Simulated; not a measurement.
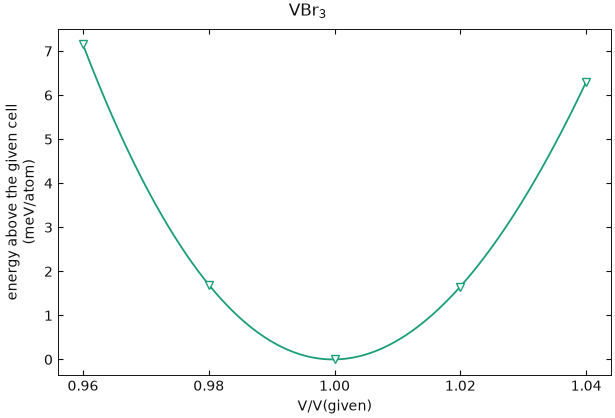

Plotted: energy above the given cell against V/V(given) for VBr₃, space group Pm-3m (No. 221) (cell built by us, not taken from a database).

Cell as given: a = 4.995 Å, b = 4.995 Å, c = 4.995 Å, α = 90.00°, β = 90.00°, γ = 90.00°; 4 atoms.

Computed with an electronic-structure code: plane-wave density functional theory, PAW datasets, Gaussian smearing 0.05 eV: equation of state, the given cell scaled in volume with shape and atoms relaxed at each volume (as far as symmetry leaves them free); third-order Birch-Murnaghan fit. Level: PBEsol, collinear spin. The state reached is ferromagnetic.

PAW set soft_2; wave cutoff 420 eV; k mesh 6×6×6; symmetry use detected.

V(given) is 31.16 Å³/atom.

This calculation gives: equilibrium volume 31.16 Å³/atom and bulk modulus 43.1 GPa.

Now V is replaced by Os on all its sites, which gives OsBr₃ in the same structure. Predict the effect.

The equilibrium volume rises from 31.16 to 31.71 Å³/atom (+1.8 %) and the bulk modulus rises from 43.1 to 57.2 GPa (+33 %).

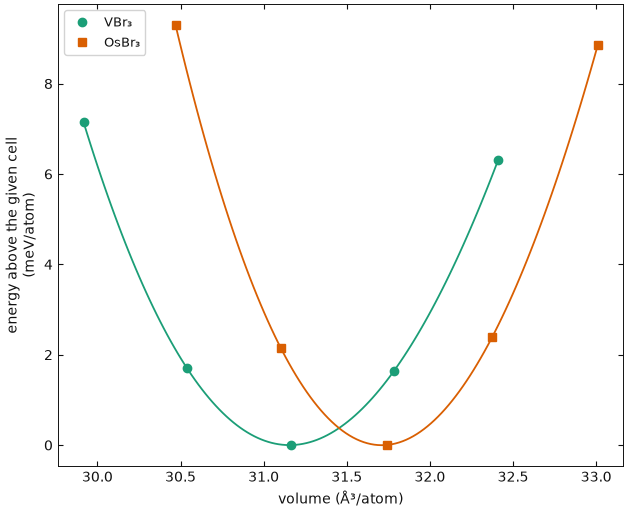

The two results together.

For OsBr₃, limits of the calculation: a displaced or strained cell of this compound lies below its relaxed cell; not tested for a lower state.

V0 and the bulk modulus come from third-order Birch–Murnaghan fits.

Timing: 10 of the runs behind this (inputs of 4 atoms) took 5.6 to 17 s of wall time each (median 6.1 s), on 4 threads (processor not recorded). The program was a development build.
